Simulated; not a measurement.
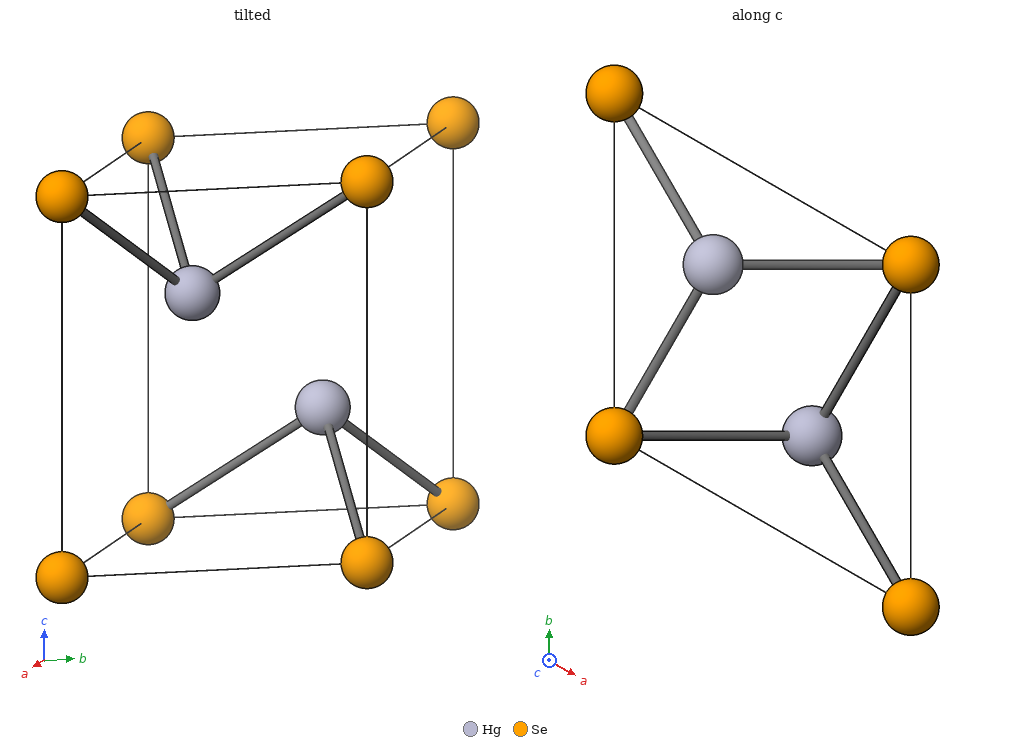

A ball-and-stick rendering, viewed slightly off an axis and along the c axis. Lines trace the edges of the conventional unit cell. Cell: a = 4.15 Å, b = 4.15 Å, c = 5.13 Å, α = 90.00°, β = 90.00°, γ = 120.00°.

Its origin is a structure type filled with these elements by a generator (whether the compound takes this form wasn't checked). Earlier steps of the study may have refined or changed the cell and positions. The program was used for an electronic-structure calculation on it.

What can be read from this drawing?

Answer. Its composition is Hg2Se. The space group is P-3m1 (No. 164); the lattice is primitive hexagonal. One cell contains 2 Hg, 1 Se, 3 atoms in all. Each Hg has three Se in a trigonal pyramidal arrangement at about 2.9 Å. Around each Se lie six Hg in an octahedral arrangement at about 2.9 Å. The contacts within bonding distance build Hg2Se layers parallel to (001).

The numbers come from DFT PBE, scalar-relativistic, plane waves, PAW, using plane-wave cutoff 420 eV, 12×12×10 k-mesh, Gaussian smearing of 0.1 eV, no spin polarisation.

What does the calculation say: metal or gapped?

Answer. No gap: in this calculation bands cross the Fermi level.

State the Bader charges by element.

Answer. Hg +0.20 e; Se -0.39 e.

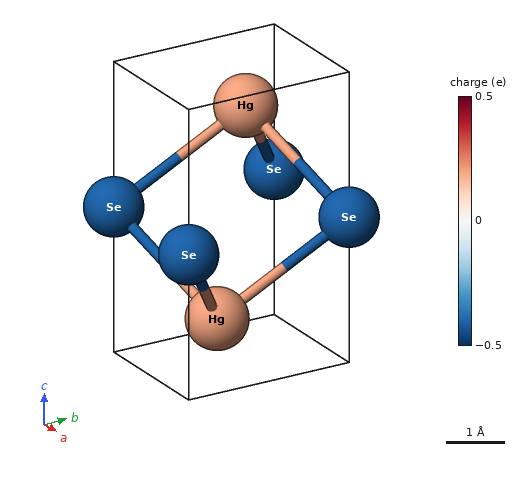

The atoms coloured by those charges. The run's cell of 3 atoms is drawn, so axes and origin can differ from the first picture.

Does this geometry sit at a stationary point of the energy?

Answer. Yes. All forces vanish to within 0.01 eV/Å. The pressure is 0.0 GPa, close to zero.

Timing: the PBE single point behind this (3 atoms in its input) took 38 s of wall time on one thread of Intel Xeon 6975P-C (Granite Rapids), with a peak memory of 0.75 GiB. Launch command: `dft run input.yaml --threads 1 --pin off --max-ram 2048MiB --backend cpu --events-out ev --progress --plain --runs-dir out`. The host was shared with other jobs. The program was a development build.
